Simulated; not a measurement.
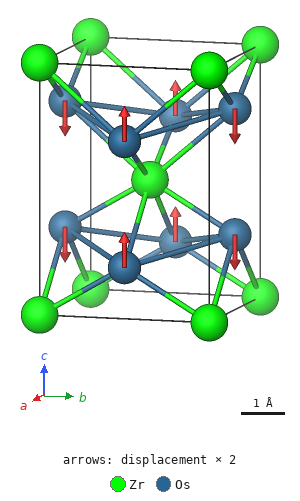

This is a relaxation of crystalline ZrOs2 (built on the tetragonal zirconia_137 type) (coarse preliminary run). The starting structure is drawn; red arrows show the displacements (the part carried along by the change of the cell is left out), magnified 2 times.

A ball-and-stick model of the cell of the calculation, seen slightly off an axis.

Case: tetragonal zirconia type (P4_2/nmc, No. 137).

All numbers below come from an electronic-structure code, DFT PBE, scalar-relativistic, plane waves, PAW. (plane-wave cutoff 420 eV; k-point mesh 4 × 4 × 4; occupations gaussian; smearing width 0.1 eV; no spin polarisation; cell and atoms relaxed; force threshold 0.04 eV/Å; at most 70 steps)

### Which element moves most?

Osmium: up to 0.42 Å, against 0.00 Å for zirconium.

### Describe the change and its energy.

Over 15 accepted moves (18 points after the start) the energy falls by 6.611 eV per cell of the calculation. Largest force component: 3.6 eV/Å at the start, under 0.0001 eV/Å at the end. Pressure: 31.62 GPa at the start and 0.02 GPa at the end. The SCF was repeated 3 times at an unchanged geometry on a basis and grid sized afresh for the cell, which shifted the energy by 0.793 eV per cell of the calculation at most. The largest moves relative to the cell, 0.42 Å, are those of Os atoms. Zr stays in place. Cell: a = b 4.149 → 3.601 Å (−13.2 %), c 5.973 → 9.032 Å (+51.2 %). Volume +13.9 %. Among the contacts that change: Os–Zr 2.403 → 2.888 Å, Os–Os 2.987 → 2.546 Å, Os–Zr 2.730 → 2.888 Å. The space group (tolerance 0.01 Å) goes from P4_2/nmc (No. 137) to I4/mmm (No. 139).

Limits of the set-up: the k-point mesh may be coarse for a cell with partly filled bands.

The PBE cell relaxation behind this (6 atoms in its input) took 2.2 min of wall time on one thread of Arm Neoverse V1, with a peak memory of 0.42 GiB. Command: `dft run input.yaml --threads 1 --pin off --max-ram 2560MiB --backend cpu --events-out ev --progress --plain --runs-dir out`. The host was shared, so the time is rough. The program was a development build.
